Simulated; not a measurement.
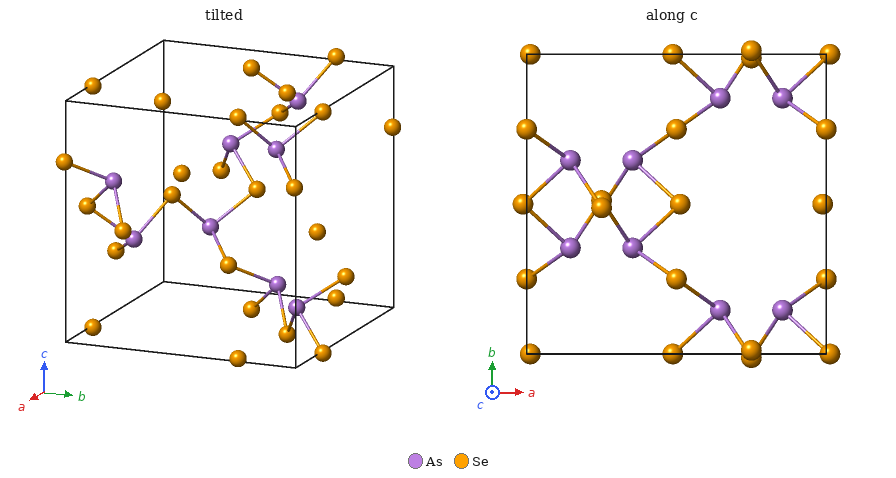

This ball-and-stick model is shown slightly off an axis and along the c axis. One conventional unit cell is framed, with atoms on its boundary repeated. Cell: a = 10.18 Å, b = 10.18 Å, c = 10.18 Å, α = 90.00°, β = 90.00°, γ = 90.00°.

The starting point was a structure type filled with these elements by a generator (whether the compound takes this form wasn't checked). Earlier steps of the study may have refined or changed the cell and positions. It was run through an electronic-structure code as a DFT input.

In words:

Answer. The compound is As2Se3. Symmetry: I2_13 (No. 199), body-centred cubic lattice. There are 20 atoms in the cell: 8 As, 12 Se. Each As atom has three Se in a trigonal pyramidal arrangement at about 2.4 Å around it. About every Se there are two As in a bent arrangement at about 2.4 Å. The bonds build a three-dimensional framework.

Method: DFT r2SCAN, scalar-relativistic, plane waves, PAW; 500 eV cutoff, k-points about 0.22 Å⁻¹ apart, Gaussian smearing of 0.02 eV, no spin polarisation.

What is the electronic character?

Answer. A semiconductor at this level, with a gap of 2.14 eV, indirect.

What does a Bader analysis give?

Answer. As +0.54 e; Se -0.36 e.

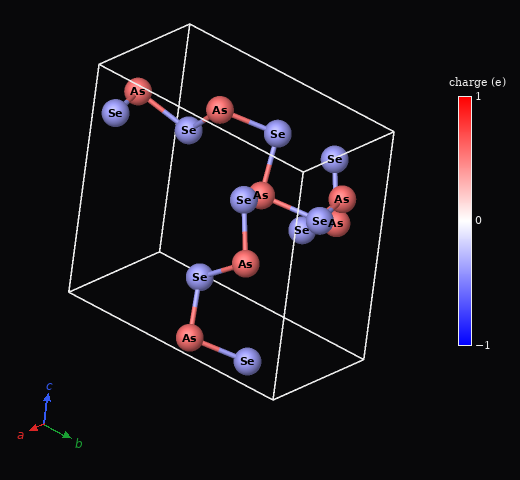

The atoms coloured by those charges. The run's cell of 10 atoms is drawn, so axes and origin can differ from the first picture.

Is this an equilibrium geometry for the method given?

Answer. No. The largest force is 0.30 eV/Å. The pressure is -0.8 GPa, so the cell would contract.

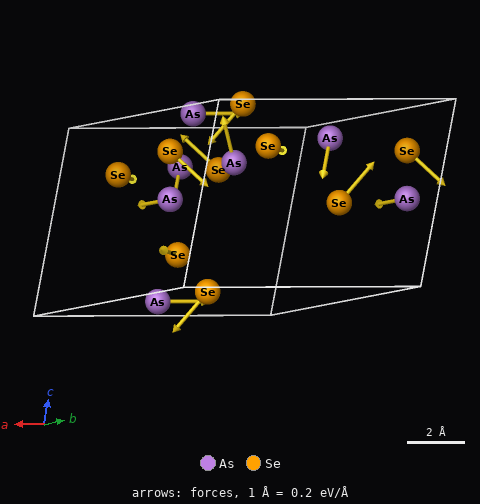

The forces as arrows. The run's cell of 10 atoms is drawn, so axes and origin can differ from the first picture.

Timing: the r2SCAN single point behind this (10 atoms in its input) took 4.2 min of wall time on 4 threads of Arm Neoverse V1, with a peak memory of 4.7 GiB. The command was `dft run input.yaml --threads 4 --pin off --max-ram 8192MiB --backend cpu --events-out ev --progress --plain --runs-dir out`. The host was shared, so the time is rough. The program was a development build.
